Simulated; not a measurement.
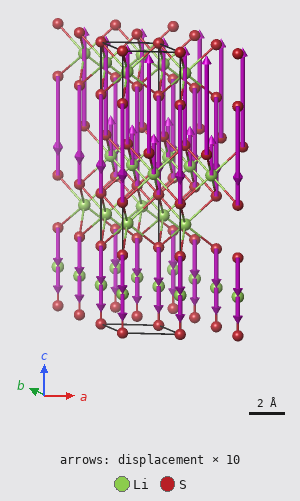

This is a relaxation of a crystal of Li4S5 (a generated structure, set up in P3m1) (coarse preliminary run). The starting structure is drawn; purple arrows show the displacements (the part carried along by the change of the cell is left out), magnified 10 times.

The picture is a ball-and-stick view of the cell of the calculation, repeated 2 × 3 × 1 with one cell outlined, seen slightly off an axis.

All numbers below come from DFT PBE+D3(BJ), scalar-relativistic, plane waves, PAW.

The input:
```yaml
crystal:
  lattice:
    - [3.39037294, 0.0, 0.0]
    - [-1.69518647, 2.9361491, 0.0]
    - [0.0, 0.0, 16.64946507]
  atoms:
    - { symbol: Li, position: [0.0, 0.0, 0.13814258] }
    - { symbol: Li, position: [0.33333333, 0.66666667, 0.36968989] }
    - { symbol: Li, position: [0.66666667, 0.33333333, 0.55649937] }
    - { symbol: Li, position: [0.33333333, 0.66666667, 0.90659526] }
    - { symbol: S, position: [0.0, 0.0, 0.0] }
    - { symbol: S, position: [0.0, 0.0, 0.27628515] }
    - { symbol: S, position: [0.0, 0.0, 0.46309463] }
    - { symbol: S, position: [0.33333333, 0.66666667, 0.64990411] }
    - { symbol: S, position: [0.0, 0.0, 0.81319052] }
basis:
  ecutwfc: 420
kpoints:
  mp_grid: { grid: [6, 6, 1] }
hamiltonian:
  xc: pbe
  dispersion: d3bj
scf:
  occupations: { method: gaussian, width: 0.1 }
  lower_state_search: "off"
output:
  forces: true
  stress: true
  eigenvalues: true
relax:
  adjacent_minimum: "off"
  f_tol: 0.04
  max_steps: 70
  cell: { stress_tol: 0.4 }
```

Run as
```bash
dft run input.yaml --threads 1 --pin off --max-ram 2560MiB --backend cpu --events-out ev --progress --plain --runs-dir out
```

### Which element moves most?

Sulfur: up to 0.59 Å, against 0.24 Å for lithium.

### Describe the change and its energy.

The atom that moves furthest relative to the cell is S8 (0.59 Å along +c). By element the largest moves are S 0.59 Å, Li 0.24 Å. Cell: a = b 3.390 → 3.161 Å (−6.8 %), c 16.649 → 16.437 Å (−1.3 %). Volume −14.2 %. Some distances before and after: S8–S9 3.350 → 2.444 Å, Li4–S9 2.500 → 2.640 Å, Li3–S8 2.500 → 2.622 Å, Li4–S5 2.500 → 2.387 Å. New near contacts form: S8–S9 (3.35 → 2.44 Å). Bond angles that change, for instance: S8–Li3–S8 85.4° → 74.1°, Li3–S8–Li3 85.4° → 74.1°, S6–Li2–S7 76.9° → 87.9°. The space group stays P3m1 (No. 156). Over 7 accepted moves (8 points after the start) the energy falls by 1.662 eV per cell of the calculation. The largest force component goes from 0.72 to 0.0025 eV/Å. Pressure: −4.06 GPa at the start and 0.01 GPa at the end. At 1 point the geometry stayed and the basis and grid were re-selected for the new cell (energy shift of 0.5 meV per cell of the calculation at most each time).

The PBE+D3(BJ) cell relaxation behind this (9 atoms in its input) took 24 s of wall time on one thread of Arm Neoverse V2, with a peak memory of 0.35 GiB. The host was shared, and the program was a development build.
